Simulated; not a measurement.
Nb

Input file:

```
crystal:
  lattice:
    - [2.6466720758, 0.0, 0.0]
    - [0.0, 2.6466720758, 0.0]
    - [0.0, 0.0, 2.6466720758]
  atoms:
    - { symbol: Nb, position: [0.0, 0.0, 0.0] }
hamiltonian:
  xc: blyp
  pseudopotentials:
    kind: paw
    paw:
      Nb: "pseudopotentials/Nb.paw"
basis:
  ecutwfc: 420
  fft_grid_basis: typed
kpoints:
  mp_grid: { grid: [13, 13, 13], shift: [0, 0, 0] }
magnetization:
  spin_polarized: false
scf:
  occupations: { method: fermi_dirac, width: 0.1 }
  lower_state_search: "off"
output:
  stress: true
  write_density: true
  write_potential: true
  elf: true
  volumetric_format: npy
```

Launched as:

```sh
dft run input.yaml --threads 2 --pin off --max-ram 5120MiB --backend cpu --events-out ev --progress --plain --runs-dir out
```

Below, planes, directions and counts refer to the conventional cell (a = 2.65 Å, b = 2.65 Å, c = 2.65 Å, α = 90.00°, β = 90.00°, γ = 90.00°).

Space group Pm-3m; set up as Nb, simple cubic; a generated structure, not necessarily the stable one; changed on purpose from its base cell (volume × 0.88); computed pressure about 19 GPa in this cell; computed without spin polarisation.

All numbers below come from DFT, BLYP, plane waves (420 eV) with PAW, scalar-relativistic.

### What will maps of the valence pseudo-density and electron localisation function show?

Nb–Nb (2.65 Å): ρ is about 0.43 e/Å³ halfway; the ELF is about 0.30 at the midpoint.

### Does the calculation make it a metal, or give it a gap?

It has no gap at the Fermi level in this calculation.

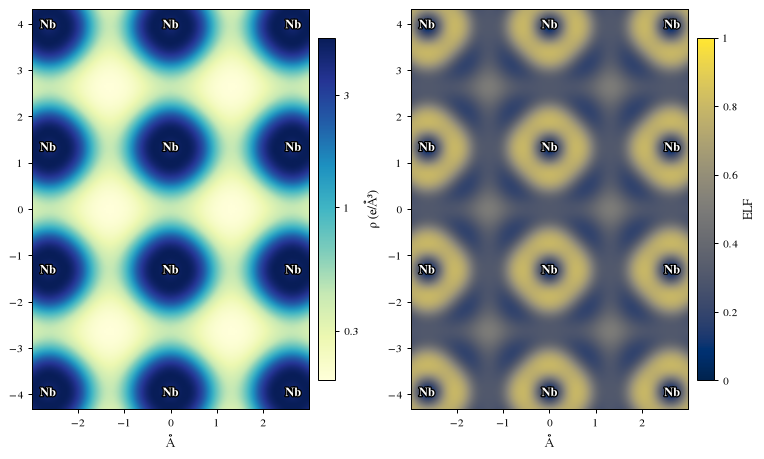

Computed valence pseudo-density and electron localisation function on the (010) plane of the conventional cell, in this order. 

The density is the valence pseudo-density of a PAW calculation; it isn't the true density close to the nuclei.

Time and hardware: the BLYP equation of state behind this took 1 s on 2 threads of Arm Neoverse V1. The host was shared, so the time is rough. The program was a development build.
